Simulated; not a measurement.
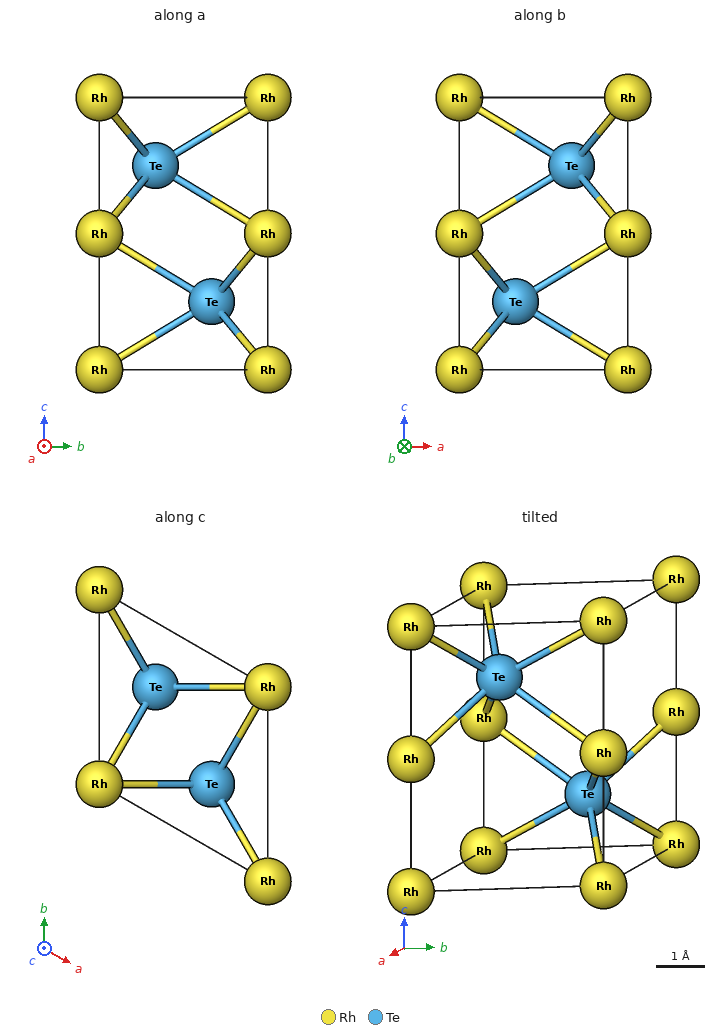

Structure drawing (ball-and-stick), viewed along the a axis, along the b axis, along the c axis and slightly off an axis. Thin lines show the conventional unit cell, with boundary atoms drawn in all their periodic places.

Lattice parameters: a = 4.065 Å, b = 4.065 Å, c = 5.689 Å, α = 90.00°, β = 90.00°, γ = 120.00°.

### Convert the drawing into a table of Wyckoff sites.

Space group P6_3/mmc (No. 194).
```
atom  site       x       y       z
  Rh    2a  0.0000  0.0000  0.0000
  Te    2c  0.3333  0.6667  0.2500
```

Origin of the cell: a structure type filled with these elements by a generator (whether the compound takes this form wasn't checked). Earlier steps of the study may have refined or changed the cell and positions. It went into a calculation with the program.

Timing: the PBE single point behind this (4 atoms in its input) took 28 s (wall time) on one thread of Intel Xeon 6975P-C (Granite Rapids), with a peak memory of 0.95 GiB. The host was shared, so the time is rough. The program was a development build.
